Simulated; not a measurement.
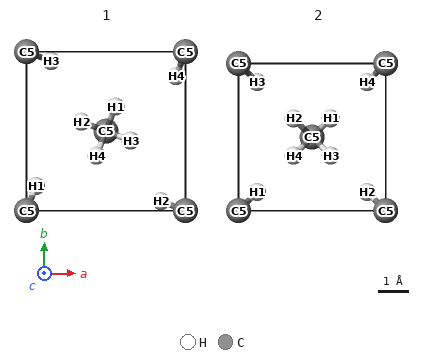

Two geometries of a crystal of H4C (built on the Ni4W-87 type type), drawn at one scale. One is the start of a relaxation, the other its converged end. Style: ball-and-stick. Shown: the conventional cell (2 times the calculation's cell), along the c axis. Lengths and directions refer to the drawn axes.

Theory: DFT, r2SCAN+rVV10, plane waves, PAW. (plane-wave cutoff 500 eV; k-point mesh 10 × 10 × 10; occupations fermi dirac; smearing width 0.03 eV; no spin polarisation; cell and atoms relaxed; force threshold 0.01 eV/Å; at most 120 steps)

Which of the two is the end point?

Answer. Structure 1 is the relaxed one. The largest moves relative to the cell, 0.38 Å, are those of H1, H2, H3 and H4. H2 goes along [−1 −2 0]. C stays in place. The volume changes by +14.0 %, with a = b 4.913 → 5.307 Å (+8.0 %), c 2.447 → 2.391 Å (−2.3 %). Among the contacts that change: H1–C5 1.506 → 1.484 Å. The space group (tolerance 0.01 Å) goes from I4/mmm (No. 139) to I4/m (No. 87). The energy falls by 8.7 meV per atom in 31 accepted moves (36 points after the start). The largest force component goes from 0.13 to 0.0054 eV/Å. The pressure goes from −0.15 to 0.03 GPa. The line search rejected the trial steps at points 6, 26, 30 of the run, counted from 0. At 2 points the geometry stayed and the basis and grid were re-selected for the new cell (energy shift of 0.6 meV per atom at most each time).

The r2SCAN+rVV10 relaxation behind this (5 atoms in its input) took 2.4 min of wall time on 2 threads of Arm Neoverse V2, with a peak memory of 0.51 GiB. The command was `dft run input.yaml --threads 2 --pin off --max-ram 2211MiB --backend cpu --events-out ev --progress --plain --runs-dir out`. The host was shared with other jobs. The program was a development build.
